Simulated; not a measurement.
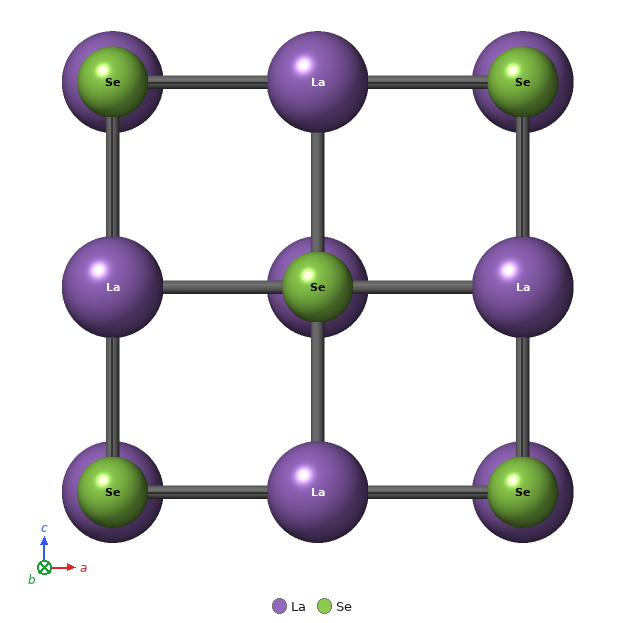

An orthographic ball-and-stick view of the structure, along the b axis. Lines trace the edges of the drawn cell (a repeat of the simulation cell).

The cell is given by a = 6.106 Å, b = 6.106 Å, c = 6.106 Å, α = 88.85°, β = 90.00°, γ = 90.00°.

Treated as bonds: La–Se up to 3.85 Å (cut-off distances).

The composition is LaSe.

### To which atoms is each La bonded?

Six Se in an octahedral arrangement at about 3.1 Å.

### In how many dimensions do the bonds extend?

The bonds build a three-dimensional framework.

### Identify the parent structure behind the distortion.

Strictly the space group is Immm (No. 71, within 0.01 Å). It is a distorted form of a face-centred cubic structure, space group Fm-3m (No. 225) within 0.25 Å: rock salt (NaCl type).

The cell started as a structure type known for this compound. The cell was then strained or its atoms displaced on purpose. An electronic-structure calculation with the program was run on it.

A run of the PBE single point with spin-orbit coupling behind this (2 atoms in its input) took 35 s on 4 threads of AMD EPYC (Zen 3), with a peak memory of 0.98 GiB. The host was shared, so the time is rough. The program was a development build.
